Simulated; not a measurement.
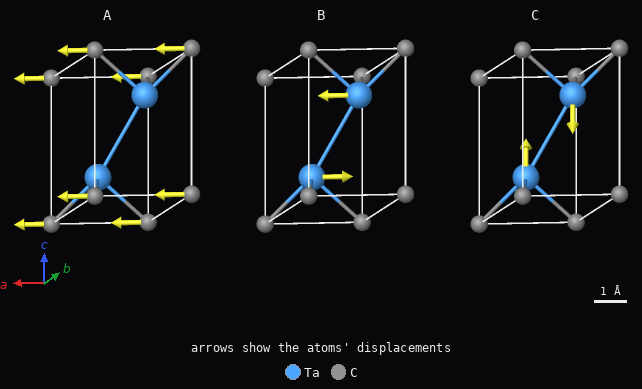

Three optical modes of solid Ta2C (a generated structure) at the zone centre, in no order (one member of each degenerate set). Displacements are drawn as yellow arrows; their common scale and sign are arbitrary. The picture is a ball-and-stick view of the cell of the calculation, seen from a free direction.

The calculation used DFT PBE, scalar-relativistic, plane waves, PAW. (plane-wave cutoff 420 eV; k-point mesh 18 × 18 × 10; occupations fermi dirac; smearing width 0.15 eV; no spin polarisation)

The frequencies depend somewhat on the k-mesh and the smearing.

> Order them from the lowest to the highest frequency (imaginary ones first).

B (124 cm⁻¹), C (212 cm⁻¹), A (645 cm⁻¹). B, E_g: The C atoms stay at rest; all motion is along a; atoms of one kind move against one another, with no net shift of their sublattice. C, A₁g: The C atoms stay at rest; all motion is along c; atoms of one kind move against one another, with no net shift of their sublattice. A, E_u: The Ta atoms hardly move; the C sublattice moves as a whole against them, along a; the kinetic energy is shared as C 97 %, Ta 3 %. The crystal is metallic in this run.

Cost: the PBE phonon run behind this took 6.8 min of wall time on one thread of Intel Xeon at 2.7 GHz, with a peak memory of 1.9 GiB. The command was `dft run input.yaml --threads 1 --pin off --max-ram 2560MiB --backend cpu --events-out ev --progress --plain --runs-dir out`. The host was shared, and the program was a development build.
